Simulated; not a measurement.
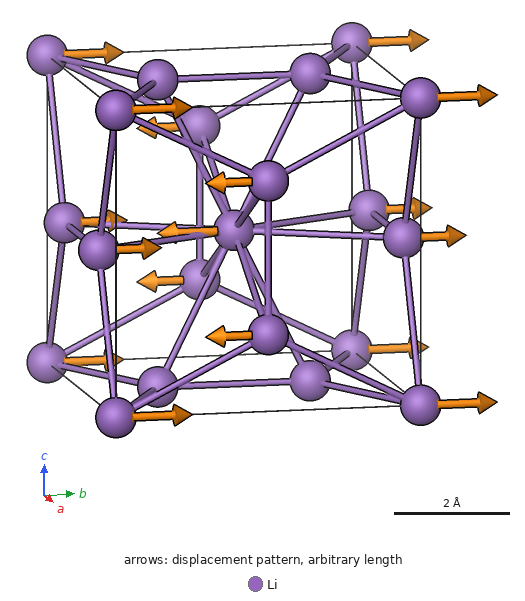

One vibrational mode of crystalline Li (a generated structure) at the zone centre. The orange arrows give the relative displacements of the atoms. Style: ball-and-stick. Shown: the cell of the calculation, slightly off an axis.

Method: DFT PBE, scalar-relativistic, plane waves, PAW.

The input:
```yaml
crystal:
  lattice:
    - [5.4593371749, 0.0, 0.0]
    - [0.0, 5.4593371749, 0.0]
    - [0.0, 0.0, 5.4593371749]
  atoms:
    - { symbol: Li, position: [0.5, 0.5, 0.5] }
    - { symbol: Li, position: [0.0, 0.0, 0.0] }
    - { symbol: Li, position: [0.25, 0.0, 0.5] }
    - { symbol: Li, position: [0.5, 0.25, 0.0] }
    - { symbol: Li, position: [0.5, 0.75, 0.0] }
    - { symbol: Li, position: [0.75, 0.0, 0.5] }
    - { symbol: Li, position: [0.0, 0.5, 0.75] }
    - { symbol: Li, position: [0.0, 0.5, 0.25] }
basis:
  ecutwfc: 420
kpoints:
  mp_grid: { grid: [8, 8, 8] }
hamiltonian:
  xc: pbe
scf:
  occupations: { method: fermi_dirac, width: 0.15 }
output:
  eigenvalues: true
phonons:
  method: dfpt
  eigenvectors: true
```

Launched with:
```bash
dft run input.yaml --threads 4 --pin off --max-ram 8192MiB --backend cpu --events-out ev --progress --plain --runs-dir out
```

The frequencies depend somewhat on the k-mesh and the smearing.

What mode is this, and where does it lie in the spectrum?

Answer. This is the T₂u mode (triply degenerate; one member of the set is drawn) at 35.5 meV, optical level 5 of 8, counted from below, silent by symmetry (neither infrared- nor Raman-active). All motion is along b; atoms of one kind move against one another, with no net shift of any sublattice.

The PBE phonon run behind this took 37 s on 4 threads of Arm Neoverse V1, with a peak memory of 1.6 GiB. The host was shared, so the time is rough. The program was a development build.
